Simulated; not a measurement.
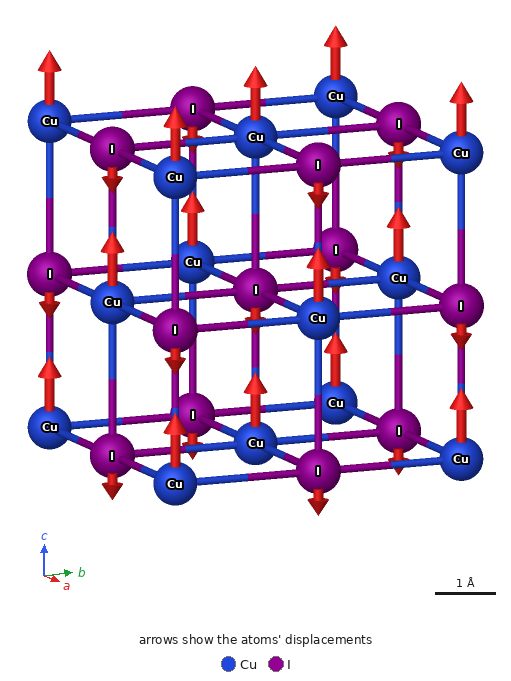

The lowest optical mode of solid CuI (a generated structure) at a fixed volume, space group Fm-3m (No. 225), at the zone centre. Displacements are drawn as red arrows; their common scale and sign are arbitrary. The picture is a ball-and-stick view of the conventional cell (4 times the calculation's cell), seen slightly off an axis. Lengths and directions refer to the drawn axes.

All numbers below come from DFT LDA, scalar-relativistic, plane waves, PAW.

Input
```yaml
crystal:
  lattice:
    - [0.0, 2.6461, 2.6461]
    - [2.6461, 0.0, 2.6461]
    - [2.6461, 2.6461, 0.0]
  atoms:
    - { symbol: Cu, position: [0.0, 0.0, 0.0] }
    - { symbol: I, position: [0.5, 0.5, 0.5] }
basis:
  ecutwfc: 420
kpoints:
  mp_grid: { grid: [14, 14, 14] }
hamiltonian:
  xc: lda
scf:
  occupations: { method: fermi_dirac, width: 0.15 }
output:
  eigenvalues: true
phonons:
  method: dfpt
  eigenvectors: true
```

Command:
```bash
dft run input.yaml --threads 1 --pin off --max-ram 1228MiB --backend cpu --events-out ev --progress --plain --runs-dir out
```

The frequencies depend somewhat on the k-mesh and the smearing.

**Is the structure stable against all modes at this point?**

Yes: this softest mode has a real frequency, and so have all others here. That speaks for this wave vector alone: the rest of the zone isn't judged here. This is the T₁u mode (triply degenerate; one member of the set is drawn) at 128 cm⁻¹, the only optical level, infrared-active by symmetry. The Cu sublattice moves against the I sublattice, along c; it stretches short Cu–I bonds (2.65 Å); the kinetic energy is shared as Cu 67 %, I 33 %. In this calculation the crystal has no gap, so free carriers would screen its infrared response.

The LDA phonon run behind this took 36 s (wall time) on one thread of Intel Xeon 6975P-C (Granite Rapids). The host was shared, so the time is rough. The program was a development build.
